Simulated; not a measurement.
System: NaH, space group P-6m2 (No. 187) (cell built by us, not taken from a database).

Starting cell:
```yaml
crystal:
  lattice:
    - [3.31033, 0.00000, 0.00000]
    - [-1.65516, 2.86683, 0.00000]
    - [0.00000, 0.00000, 3.02478]
  atoms:
    - { symbol: Na, position: [0.33333, 0.66667, 0.50000] }
    - { symbol: H, position: [0.66667, 0.33333, 0.00000] }
```

Calculation: proper piezoelectric stress tensor of an insulator from Berry phases at small strains, Voigt columns xx yy zz yz xz xy, Cartesian axes of the cell vectors; plane waves with PAW datasets, Γ-centred k mesh. Level: PBE, no spin polarisation.

- wave cutoff: 420 eV
- k mesh: 12×12×10
- occupations: fixed
- pressure: 0 GPa
- ions: relaxed
- strain amplitude: 0.002

What does the calculation give for the piezoelectric tensor e in Voigt notation?

The largest components, equal in size at 0.107 C/m², are e16, e21 and e22. Three components exceed 1 % of the largest: e16 = −0.107, e21 = −0.107, e22 = 0.107 C/m².

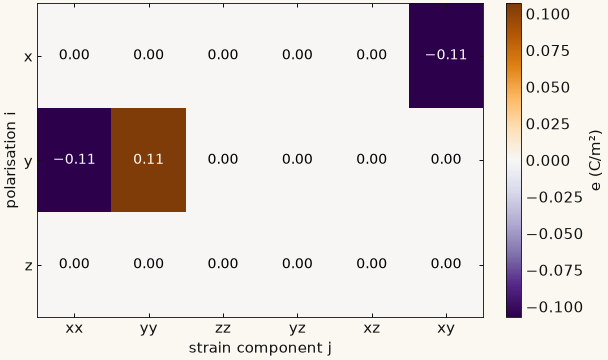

The PBE elastic-constant run behind this (2 atoms in its input) needed 1.9 min (wall time) on one thread of Arm Neoverse V1, with a peak memory of 0.43 GiB. The host was shared, so the time is rough. The program was a development build.
